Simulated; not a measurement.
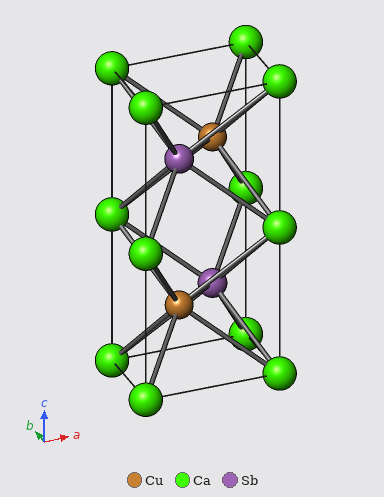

Crystal structure, ball-and-stick style, seen slightly off an axis. Atoms at the boundary of the simulation cell (the box) are drawn once for each face, edge or corner they touch.

```yaml
crystal:
  lattice:
    - [2.27789, 3.94542, 0.00000]
    - [-2.27789, 3.94542, 0.00000]
    - [0.00000, 0.00000, 7.70407]
  atoms:
    - { symbol: Cu, position: [0.33330, 0.33340, 0.25000] }
    - { symbol: Cu, position: [0.66660, 0.66670, 0.75000] }
    - { symbol: Ca, position: [0.00000, 0.00000, 0.00000] }
    - { symbol: Ca, position: [0.00000, 0.00000, 0.50000] }
    - { symbol: Sb, position: [0.33330, 0.33340, 0.75000] }
    - { symbol: Sb, position: [0.66660, 0.66670, 0.25000] }
```

Method: DFT, PAW plane waves, LDA; wavefunction cutoff 420 eV, k-grid 9×9×5, Fermi-Dirac smearing of 0.1 eV, no spin polarisation.

Q: State the Bader charges by element.

A: Ca +1.31 e; Cu -0.31 e; Sb -0.99 e.

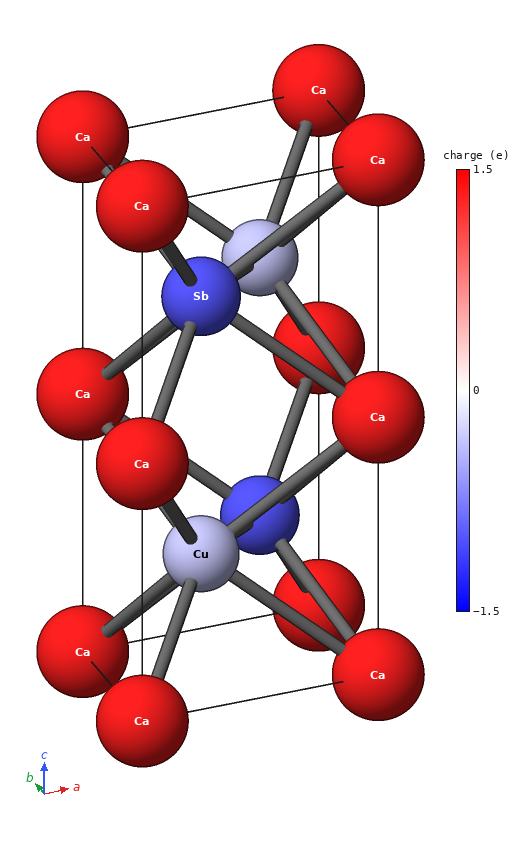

The atoms coloured by those charges.

The picture shows a generated cell, made by putting these elements into a known structure type (the compound may or may not exist in this form); the geometry isn't optimised. An electronic-structure calculation with the program was run on it.

At this level of theory the cell isn't at rest (stretched, at -5 GPa), so its distances can differ from those at equilibrium, the more so the softer the solid.

Time and hardware: the run behind this (6 atoms in its input) took 64 s of wall time on one thread (processor not recorded). The program was a development build.
